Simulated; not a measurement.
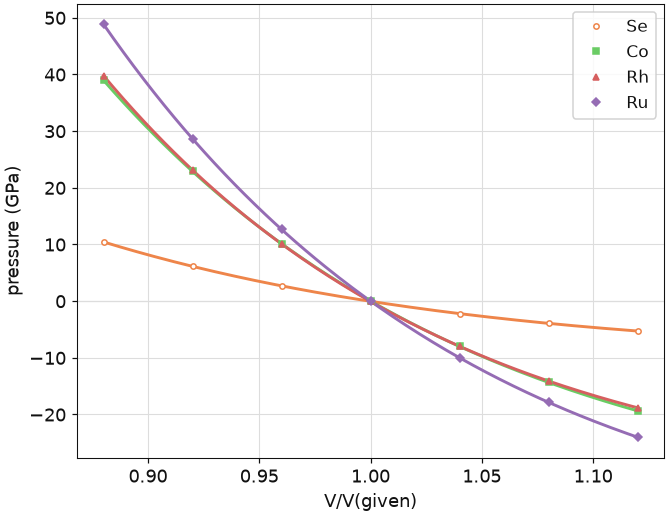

Plotted: pressure against V/V(given), with one curve for each element, for Co, Rh, Ru and Se (all in space group P6/mmm (No. 191)).

How it was computed, with an electronic-structure code: plane-wave DFT, scalar-relativistic PAW made under PBE with cores redone for the functional, no dispersion; the given relaxed cell is scaled uniformly, energy at zero smearing counts from the unscaled cell, pressure at the given Fermi-Dirac smearing is positive in compression. Level: revPBE, no spin polarisation.

- wave cutoff: 420 eV
- smearing width: 0.1 eV

Settings that differ: Se: k mesh 9×9×10; Co: k mesh 10×10×15; Rh: k mesh 10×10×13; Ru: k mesh 10×10×13; V(given) differs: Se 21.86 Å³/atom, Co 10.76 Å³/atom, Rh 14.67 Å³/atom, Ru 14.27 Å³/atom.

Question: For Se: what does the pressure do across the range?

Answer: It falls from 10.44 GPa at V/V(given) 0.88 to −5.28 GPa at 1.12, and changes sign near 1.00.

Question: For Co: how does the pressure vary with V/V(given)?

Answer: It falls from 38.97 GPa at V/V(given) 0.88 to −19.37 GPa at 1.12, and changes sign near 1.00.

Question: For Rh: what does the pressure do across the range?

Answer: It falls from 39.78 GPa at V/V(given) 0.88 to −18.83 GPa at 1.12, and changes sign near 1.00.

Question: For Ru: how does the pressure vary with V/V(given)?

Answer: It falls from 48.85 GPa at V/V(given) 0.88 to −24.02 GPa at 1.12, and changes sign near 1.00.

Keep in mind: held non-magnetic: a magnetic state may lie lower (Co).

Run times: 28 timed runs behind this (revPBE equation of state; inputs of 3 atoms) took 1.3 to 5.8 s of wall time each (median 1.9 s), on 2 threads of Arm Neoverse V1 or Intel Xeon 6975P-C (Granite Rapids), where recorded. Launch command of the longest: `dft run input.yaml --threads 2 --pin off --max-ram 5120MiB --backend cpu --events-out ev --progress --plain --runs-dir out`. Some hosts were shared, so the times are rough. The program was a development build.
